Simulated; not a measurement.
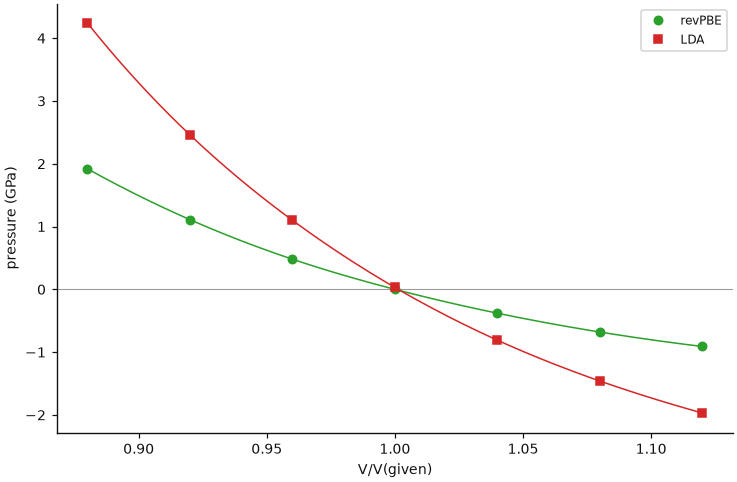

The figure shows the pressure against V/V(given), with one curve for each functional, for Tl (space group Fd-3m).

How it was computed, with an electronic-structure code: plane-wave DFT, scalar-relativistic PAW made under PBE with cores redone for the functional, no dispersion; the given relaxed cell is scaled uniformly, energy at zero smearing counts from the unscaled cell, pressure at the given Fermi-Dirac smearing is positive in compression. All runs: no spin polarisation.

wave cutoff 420 eV; smearing width 0.1 eV.

Settings that differ: revPBE: k mesh 12×12×12; LDA: k mesh 9×9×9; V(given) differs: revPBE 48.16 Å³/atom, LDA 38.41 Å³/atom.

Question: Order the curves by fitted bulk modulus, smallest first.

Answer: revPBE 11.0, LDA 23.6 GPa.

Question: For revPBE: what does the pressure do across the range?

Answer: It falls from 1.92 GPa at V/V(given) 0.88 to −0.91 GPa at 1.12, and changes sign near 1.00.

The computed values:

revPBE:
| V/V(given) | pressure (GPa) |
| --- | --- |
| 0.88 | 1.92 |
| 0.92 | 1.11 |
| 0.96 | 0.48 |
| 1.00 | 0.00 |
| 1.04 | −0.38 |
| 1.08 | −0.68 |
| 1.12 | −0.91 |

LDA:
| V/V(given) | pressure (GPa) |
| --- | --- |
| 0.88 | 4.24 |
| 0.92 | 2.46 |
| 0.96 | 1.10 |
| 1.00 | 0.03 |
| 1.04 | −0.81 |
| 1.08 | −1.46 |
| 1.12 | −1.97 |

Timing: 14 timed runs behind this (inputs of 2 atoms) needed 1.8 to 5.5 s of wall time each (median 3.4 s), on 2 threads (processor not recorded). The program was a development build.
